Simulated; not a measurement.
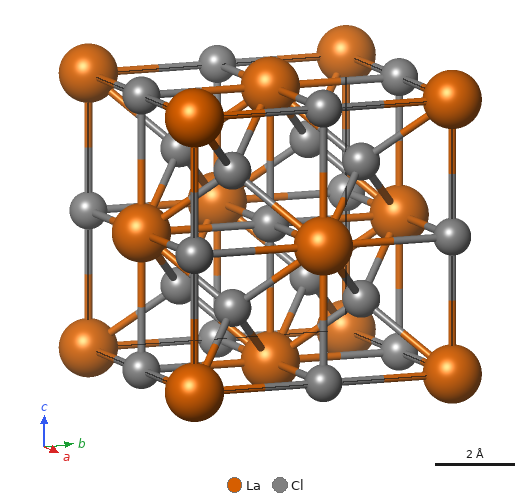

A ball-and-stick rendering, viewed slightly off an axis. Lines trace the edges of the conventional unit cell. Cell: a = 7.13 Å, b = 7.13 Å, c = 7.13 Å, α = 90.00°, β = 90.00°, γ = 90.00°.

Its origin is a structure type filled with these elements by a generator (whether the compound takes this form wasn't checked). Earlier steps of the study may have refined or changed the cell and positions. A calculation with the program used it as input.

### What structure is drawn here?

Its composition is LaCl$_{3}$. It belongs to space group Fm-3m (No. 225) and has a face-centred cubic lattice. Prototype: D0₃ (BiF₃ or Fe₃Al type). There are 16 atoms in the cell: 4 La, 12 Cl. Each La atom is coordinated by 14 Cl at about 3.1 to 3.6 Å. Cl takes two kinds of site: 8c with four La in a tetrahedral arrangement at about 3.1 Å; 4b with six La in an octahedral arrangement at about 3.6 Å. The bonds build a three-dimensional framework.

Calculation details: unnamed code, DFT PBE, scalar-relativistic, plane waves, PAW; an energy cutoff of 420 eV, k-points about 0.19 Å⁻¹ apart, Gaussian smearing of 0.02 eV, no spin polarisation.

### Classify it as metallic or gapped, with the value.

A semiconductor at this level, with a gap of 2.35 eV, direct.

### What does a Bader analysis give?

La +2.11 e; Cl -0.70 e.

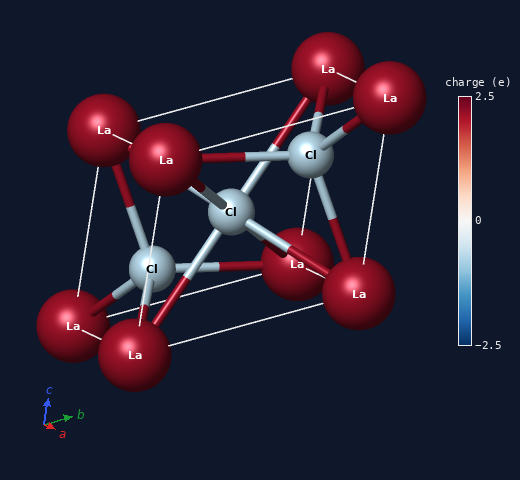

The atoms coloured by those charges. The run's cell of 4 atoms is drawn, so axes and origin can differ from the first picture.

### Does the calculation find this structure at rest?

Yes. All forces vanish to within 0.01 eV/Å. The pressure is 0.0 GPa, close to zero.

The PBE single point behind this (4 atoms in its input) took 29 s (wall time) on one thread of Intel Xeon Platinum 8375C (Ice Lake), with a peak memory of 0.47 GiB. Launch command: `dft run input.yaml --threads 1 --pin off --max-ram 2048MiB --backend cpu --events-out ev --progress --plain --runs-dir out`. The host was shared with other jobs. The program was a development build.
